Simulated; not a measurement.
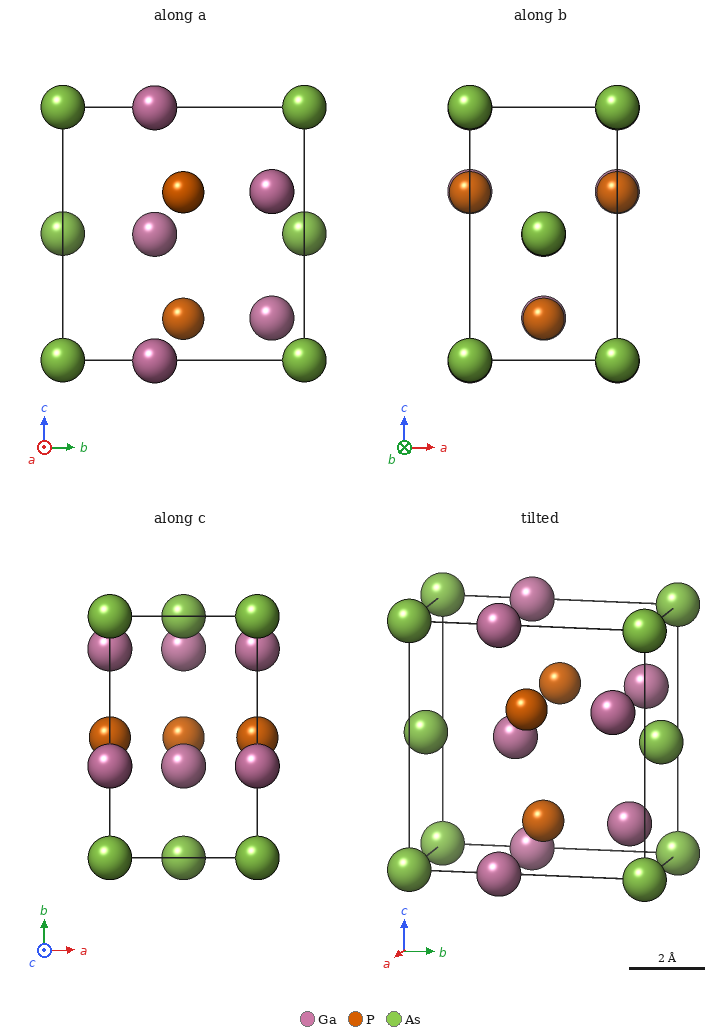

We look at a spheres-only model of the crystal along the a axis, along the b axis, along the c axis and slightly off an axis. The box is the unit cell; atoms on or close to its faces, edges and corners are drawn wherever they repeat.

Lattice parameters: a = 3.983 Å, b = 6.524 Å, c = 6.833 Å, α = 90.00°, β = 90.00°, γ = 90.00°. Put a along x and b in the xy plane.

### Give the structure in the form of a POSCAR file, with free fractional coordinates to two decimals.

```
Ga P As
1.0
     3.983    0.000    0.000
     0.001    6.524    0.000
     0.000    0.000    6.833
Ga P As
4 2 2
Direct
  0.00 0.38 0.00
  0.50 0.38 0.50
  0.50 0.87 0.17
  0.00 0.87 0.67
  0.50 0.50 0.16
  0.00 0.50 0.66
  0.00 0.00 0.00
  0.50 0.00 0.50
```

Origin of the cell: a structure type filled with these elements by a generator (whether the compound takes this form wasn't checked). The geometry was optimised with DFT PBE, scalar-relativistic, plane waves, PAW.

The PBE cell relaxation behind this (8 atoms in its input) took 84 s of wall time on one thread of Arm Neoverse V2, with a peak memory of 0.43 GiB. The host was shared, so the time is rough. The program was a development build.
